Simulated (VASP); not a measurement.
MgS (2 atoms in the cell), run with VASP.

INCAR
```
ENCUT = 520.000000
SIGMA = 0.010000
EDIFF = 1.00e-07
ALGO = Normal
METAGGA = R2SCAN
PREC = Accurate
IBRION = -1
ISIF = 2
ISMEAR = 0
NBANDS = 11
NSW = 0
LASPH = .TRUE.
LCHARG = .FALSE.
LWAVE = .FALSE.
LREAL = .FALSE.
NELM = 69
```

KPOINTS
```
KPOINTS created by Atomic Simulation Environment
0
Gamma
1 1 1
0 0 0
```

POSCAR
```
Mg S
 1.0000000000000000
     0.0000000000000000    2.7315938338999999    2.7315938338999999
     2.7315938338999999    0.0000000000000000    2.7315938338999999
     2.7315938338999999    2.7315938338999999    0.0000000000000000
 Mg  S
   1   1
Cartesian
  0.0000000000000000  0.0000000000000000  0.0000000000000000
  2.7315938338999994  2.7315938338999994  2.7315938338999994
```

> Will this run converge, and how?

Converged, in 14 steps. The energy change falls unevenly and jumps up by a factor of two or more twice on the way down, most sharply at step 6 (by about 5 orders of magnitude). The jump at step 6 comes where the charge density, held fixed for the first 5 steps, starts to be updated. The input holds a fault (one k point for a small cell). The SCF closed all the same, which doesn't make the results meaningful for the real system.

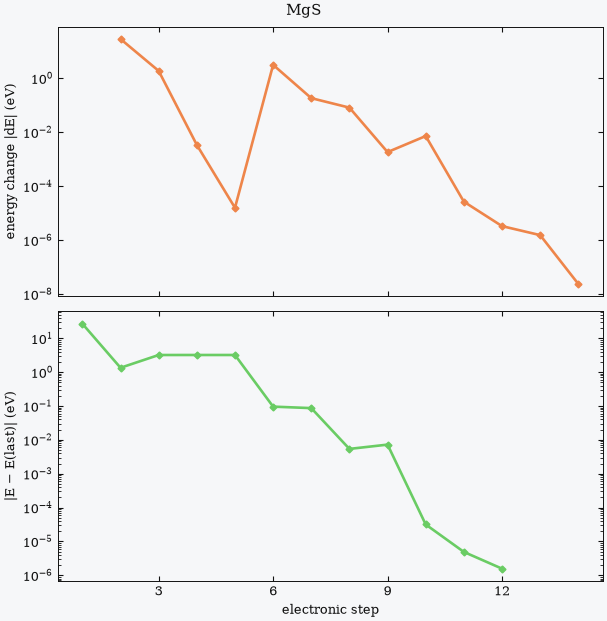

Electronic steps of a calculation: energy change |dE|, distance of the free energy from its last value. Energy differences below 3 × 10⁻⁸ eV aren't drawn.

The VASP run behind this (2 atoms in its input) took 11 s (wall time) on one MPI rank of Intel Xeon Platinum 8488C. Launch command: `mpirun -np 1 vasp_std`. The host was shared with other jobs.
